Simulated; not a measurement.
Al$_{2}$GaN$_{3}$: band-structure calculation (part 2 of 2)

Al$_{2}$GaN$_{3}$ (Imm2, 6 atoms in the cell); DFT, PBE with spin-orbit coupling, plane waves, PAW; cutoff 420 eV, 10×10×10 k-mesh, fixed occupations. The structure was built on a prototype by a generator; it need not be a known phase. The geometry comes from this level: r2SCAN.

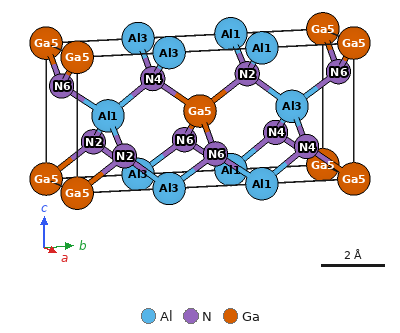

**Figure 1.** The structure (ball-and-stick view of the cell 2 times as large as that of the calculation, set on its symmetry axes, seen slightly off an axis; atoms are numbered from 1 in the order of the input). An atom can appear more than once, as a periodic image.

File rho_z.tsv, continued:
```
1.576141	3.775656e-1	0.000000e0	0.000000e0	0.000000e0	0.000000e0
1.801304	3.651267e-1	0.000000e0	0.000000e0	0.000000e0	0.000000e0
2.026467	3.667914e-1	0.000000e0	0.000000e0	0.000000e0	0.000000e0
2.251630	3.766235e-1	0.000000e0	0.000000e0	0.000000e0	0.000000e0
2.476793	3.854367e-1	0.000000e0	0.000000e0	0.000000e0	0.000000e0
2.701956	3.885875e-1	0.000000e0	0.000000e0	0.000000e0	0.000000e0
2.927119	3.854367e-1	0.000000e0	0.000000e0	0.000000e0	0.000000e0
3.152282	3.766235e-1	0.000000e0	0.000000e0	0.000000e0	0.000000e0
3.377445	3.667914e-1	0.000000e0	0.000000e0	0.000000e0	0.000000e0
3.602608	3.651267e-1	0.000000e0	0.000000e0	0.000000e0	0.000000e0
3.827771	3.775656e-1	0.000000e0	0.000000e0	0.000000e0	0.000000e0
4.052934	4.009105e-1	0.000000e0	0.000000e0	0.000000e0	0.000000e0
4.278097	4.326194e-1	0.000000e0	0.000000e0	0.000000e0	0.000000e0
4.503260	4.872905e-1	0.000000e0	0.000000e0	0.000000e0	0.000000e0
4.728422	5.985064e-1	0.000000e0	0.000000e0	0.000000e0	0.000000e0
4.953585	7.897465e-1	0.000000e0	0.000000e0	0.000000e0	0.000000e0
5.178748	1.006678e0	0.000000e0	0.000000e0	0.000000e0	0.000000e0
```

File v_z.tsv:
```
# z_ang	v_es[eV]	v_tot[eV]	b_x[eV]	b_y[eV]	b_z[eV]
# format = dft-planar-average/11
# xc	pbe
# density_cutoff_ev	1680
# datasets	Al=:simpson_from_first_knot:soft	N=:simpson_from_first_knot:soft	Ga=:simpson_from_first_knot:soft
# lattice	-1.560468712	4.680593674	2.204368093
# lattice	1.560468712	-4.680593674	2.204368093
# lattice	1.560468712	4.680593674	-2.204368093
# sites	6
# site	13	1.560468712	1.568544624	2.203155337
# site	7	0.000000000	1.598678865	1.130961295
# site	13	0.000000000	3.112049050	-0.001212756
# site	7	1.560468712	3.081914809	-1.073406797
# site	31	0.000000000	-0.000000000	0.001549709
# site	7	-0.000000000	4.680593674	1.045505351
0.000000	4.466610e0	-6.737375e0	0.000000e0	0.000000e0	0.000000e0
0.225163	4.253779e0	-6.907400e0	0.000000e0	0.000000e0	0.000000e0
0.450326	3.725257e0	-7.325329e0	0.000000e0	0.000000e0	0.000000e0
0.675489	3.220810e0	-7.717650e0	0.000000e0	0.000000e0	0.000000e0
0.900652	3.097828e0	-7.779088e0	0.000000e0	0.000000e0	0.000000e0
1.125815	3.456845e0	-7.393582e0	0.000000e0	0.000000e0	0.000000e0
1.350978	4.153283e0	-6.687135e0	0.000000e0	0.000000e0	0.000000e0
1.576141	4.809425e0	-6.025213e0	0.000000e0	0.000000e0	0.000000e0
1.801304	5.086782e0	-5.718871e0	0.000000e0	0.000000e0	0.000000e0
2.026467	4.879760e0	-5.851278e0	0.000000e0	0.000000e0	0.000000e0
2.251630	4.312645e0	-6.302219e0	0.000000e0	0.000000e0	0.000000e0
2.476793	3.703795e0	-6.803552e0	0.000000e0	0.000000e0	0.000000e0
2.701956	3.447852e0	-7.017470e0	0.000000e0	0.000000e0	0.000000e0
2.927119	3.703795e0	-6.803552e0	0.000000e0	0.000000e0	0.000000e0
3.152282	4.312645e0	-6.302219e0	0.000000e0	0.000000e0	0.000000e0
3.377445	4.879760e0	-5.851278e0	0.000000e0	0.000000e0	0.000000e0
3.602608	5.086782e0	-5.718871e0	0.000000e0	0.000000e0	0.000000e0
3.827771	4.809425e0	-6.025213e0	0.000000e0	0.000000e0	0.000000e0
4.052934	4.153283e0	-6.687135e0	0.000000e0	0.000000e0	0.000000e0
4.278097	3.456845e0	-7.393582e0	0.000000e0	0.000000e0	0.000000e0
4.503260	3.097828e0	-7.779088e0	0.000000e0	0.000000e0	0.000000e0
4.728422	3.220810e0	-7.717650e0	0.000000e0	0.000000e0	0.000000e0
4.953585	3.725257e0	-7.325329e0	0.000000e0	0.000000e0	0.000000e0
5.178748	4.253779e0	-6.907400e0	0.000000e0	0.000000e0	0.000000e0
```

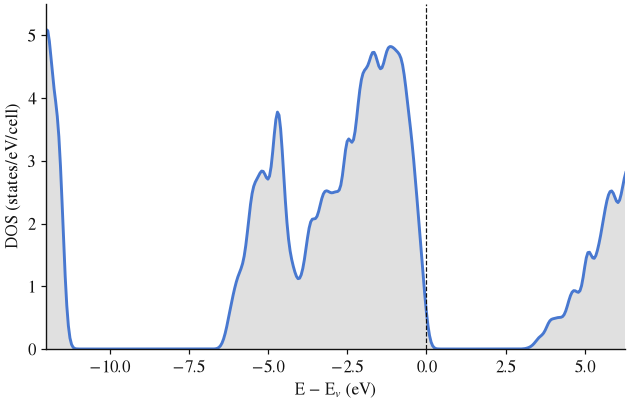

**Figure 2.** Density of states (the curve is built from the levels of the k mesh with Gaussians 0.3 eV wide, which also blur the band edges), with energies from the valence-band top. There is a gap of 3.26 eV on the k-point mesh. Small ripples come from the finite k-point mesh.

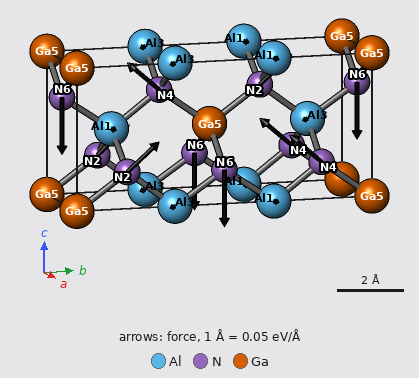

**Figure 3.** Forces on the atoms as black arrows (ball-and-stick view of the cell 2 times as large as that of the calculation, set on its symmetry axes, seen slightly off an axis; atoms are numbered from 1 in the order of the input); the smallest are left out. The largest act on N6 (0.09 eV/Å); N2, N4 (0.07 eV/Å). The geometry is not a stationary point of this energy.

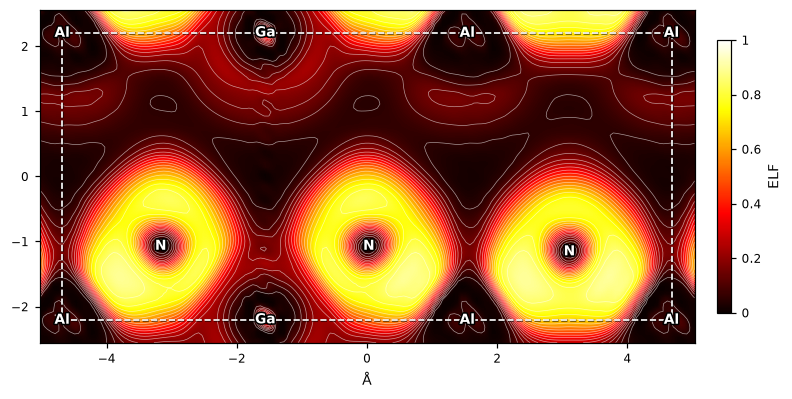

**Figure 4.** ELF on the (100) plane of the conventional cell. Atoms in the plane: Al, N and Ga. Al–N (1.89 Å): the ELF peaks at about 0.90 between the atoms, which marks a polar covalent bond. Ga–N (1.96 Å): the ELF is about 0.45 at the midpoint. The plotted fields are those of the smooth pseudo-waves, so they aren't physical inside the PAW spheres.

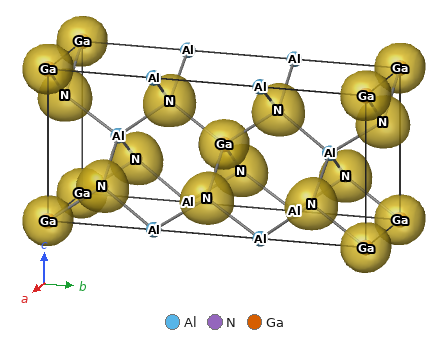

**Figure 5.** Isosurface of the valence pseudo-density at 1 e/Å³ (yellow), seen slightly off an axis. Sticks mark near contacts. The outline is the cell set on symmetry axes. At this value the density breaks into separate islands; it holds about 55 % of the electrons treated as valence (semicore included). It is pinched off along the Al–N (1.89 Å) and Ga–N (1.94 Å) contacts. On the grid the lowest density along these lines, outside the cores, is 0.58 e/Å³ (Al–N, 1.89 Å) and 0.73 e/Å³ (Ga–N, 1.94 Å).

The run was set up as follows.

Input:
```yaml
crystal:
  lattice:
    - [-1.5604687116, 4.680593674, 2.2043680929]
    - [1.5604687116, -4.680593674, 2.2043680929]
    - [1.5604687116, 4.680593674, -2.2043680929]
  atoms:
    - { symbol: Al, position: [0.6672832184, 0.9997249199, 0.6675582985] }
    - { symbol: "N", position: [0.4273046842, 0.2565273239, 0.1707773604] }
    - { symbol: Al, position: [0.3321666214, -0.0002750801, 0.3324417015] }
    - { symbol: "N", position: [0.0857499635, 0.2565273239, 0.8292226396] }
    - { symbol: Ga, position: [0.0003515087, 0.0003515087, 0.0] }
    - { symbol: "N", position: [0.7371440038, 0.2371440038, 0.5] }
kpoints:
  mp_grid: { grid: [10, 10, 10] }
  band_path:
    path:
      - [0.0, 0.0, 0.0]
      - [0.5, -0.5, 0.5]
      - [0.277787422, -0.277787422, 0.722212578]
      - [-0.277787422, 0.277787422, 0.277787422]
      - [0.3054506139, 0.3054506139, -0.3054506139]
      - [0.6945493861, -0.3054506139, 0.3054506139]
      - [0.0, 0.5, 0.0]
      - [0.25, 0.25, 0.25]
      - [0.5, 0.0, 0.0]
    npoints: 1
hamiltonian:
  xc: pbe
scf:
  occupations: { method: fixed }
  n_extra_bands: 10
magnetization:
  noncollinear: true
  spin_orbit: true
output:
  forces: true
  stress: true
  eigenvalues: true
  write_density: true
  write_potential: true
  elf: true
  volumetric_format: npy
```

Launched with:
```bash
dft run input.yaml --threads 4 --pin off --max-ram 6451MiB --backend cpu --events-out ev --progress --plain --runs-dir out
```

Results in brief:

| quantity | value |
| --- | --- |
| outcome | converged |
| space group (tolerance 0.01 Å) | Imm2 (44) |
| electrons treated | 34 |
| free energy | −6016.3830 eV |
| Fermi energy | 7.973 eV |
| gap on the k-point mesh | 3.26 eV |
| net moment of the cell | 0.00 μB |
| integrated absolute moment | 0.00 μB |
| pressure | 5.16 GPa |
| largest force (length of the vector) | 0.089 eV/Å |
| hardware | 4 threads of Arm Neoverse V2, 24 GiB of memory available, shared host |
| wall time | 47 s (CPU time 3.1 min) |
| peak memory | 1.1 GiB |

Notes:

The cell is under a pressure of 5.2 GPa at this level, so it is not at its volume of zero pressure.
